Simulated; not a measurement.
SrCl₂ (space group P-3m1, No. 164): the end point of a relaxation at fixed volume with DFT PBEsol, scalar-relativistic, plane waves, PAW; the starting structure was generated, so it need not be a known form of this composition.

```yaml
crystal:
  lattice:
    - [4.37021, 0.00000, 0.00000]
    - [-2.18510, 3.78471, 0.00000]
    - [0.00000, 0.00000, 5.98474]
  atoms:
    - { symbol: Sr, position: [0.00000, 0.00000, 0.00000] }
    - { symbol: Cl, position: [0.33333, 0.66667, 0.23126] }
    - { symbol: Cl, position: [0.66667, 0.33333, 0.76874] }
```

Describe how the polyhedra about Sr are linked (bonds: Cl–Sr below 3.2 Å).

Sr: SrCl6 octahedron, sharing edges with six neighbours.

They form layers of edge-sharing octahedra parallel to (001).

Centre to centre across a shared edge: 4.37 Å.

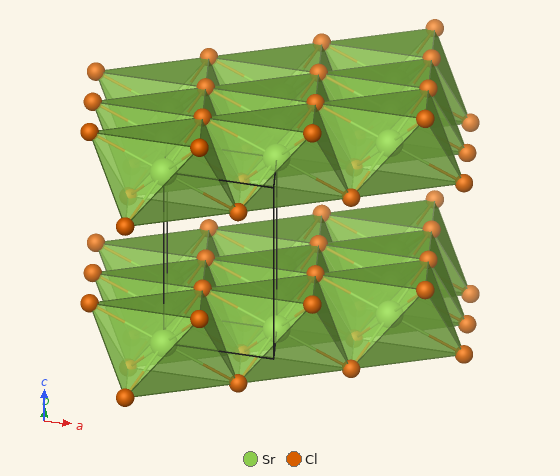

Polyhedra are drawn about Sr (bonds: Cl–Sr below 3.2 Å); other atoms are plain spheres.

Time and hardware: the PBEsol fixed-volume relaxation behind this (3 atoms in its input) took 12 s on 4 threads (processor not recorded). The program was a development build.
